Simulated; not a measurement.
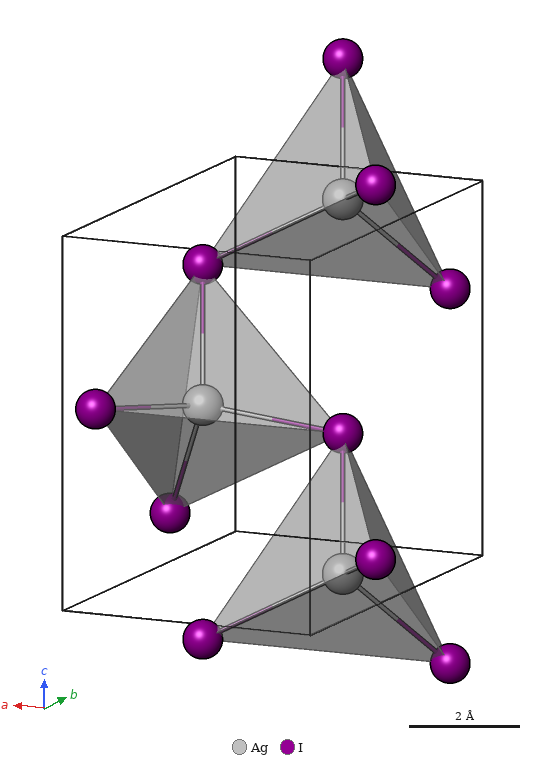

View from a general direction, drawn as a polyhedral model. Atoms at the boundary of the conventional unit cell (the box) are drawn once for each face, edge or corner they touch. Some neighbours outside the box are added.

AgI, space group P6_3mc (No. 186), a = 4.65 Å, b = 4.65 Å, c = 7.60 Å, α = 90.00°, β = 90.00°, γ = 120.00°.

Level of theory and settings: unnamed code, DFT, r2SCAN, plane waves, PAW, plane waves up to 500 eV, a 6×6×4 mesh of k-points, no spin polarisation.

### Is it conducting or gapped at this level?

A semiconductor at this level, with a gap of 1.86 eV, direct.

### What pressure does the cell stand under at this volume?

The computed pressure is 0.0 GPa, close to zero.

Its origin is a structure type filled with these elements by a generator (whether the compound takes this form wasn't checked). Earlier steps of the study, as a rule a relaxation of our own, may have changed the cell and positions, so they can lie some per cent off the listed ones. The program was used for an electronic-structure calculation on it.

The r2SCAN single point behind this (4 atoms in its input) took 16 s (wall time) on 2 threads of Arm Neoverse V1, with a peak memory of 0.69 GiB. Launch command: `dft run input.yaml --threads 2 --pin off --max-ram 2211MiB --backend cpu --events-out ev --progress --plain --runs-dir out`. The host was shared, so the time is rough. The program was a development build.
